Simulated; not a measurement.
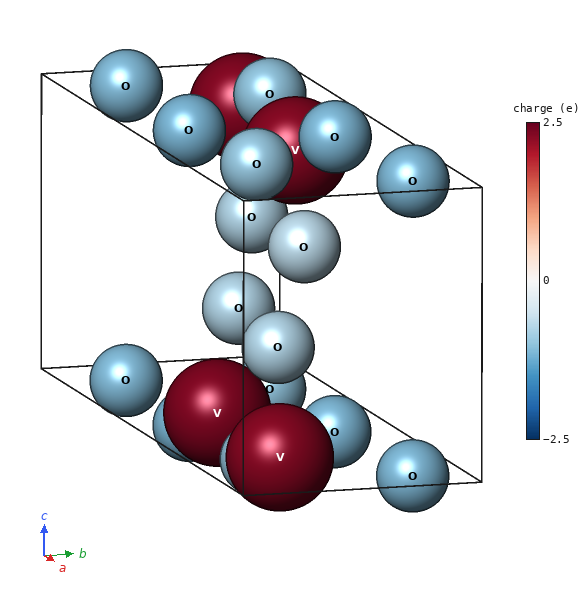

A spheres-only rendering, viewed slightly off an axis. The outline marks the simulation cell. The atoms of this V$_{2}$O$_{5}$ cell are coloured by their Bader charge.

Run with DFT, PAW plane waves, r2SCAN and these settings: an energy cutoff of 500 eV, a 2×5×4 sampling of the Brillouin zone, Fermi-Dirac smearing of 0.1 eV, no spin polarisation.

> Which way does the charge move?

Most positive: V; most negative: O. Charges: about V +2.3 e; O -1.1 to -0.7 e.

What is drawn is a known structure type with the cell strained and the atoms shaken on purpose; it hasn't been relaxed. It went into a calculation with the program.

At this level of theory the cell isn't at rest (stretched, at -9 GPa and force components up to 7.4 eV/Å), so its distances can differ from those at equilibrium, the more so the softer the solid.

The run behind this (14 atoms in its input) took 2.7 min on 2 threads (processor not recorded). The program was a development build.
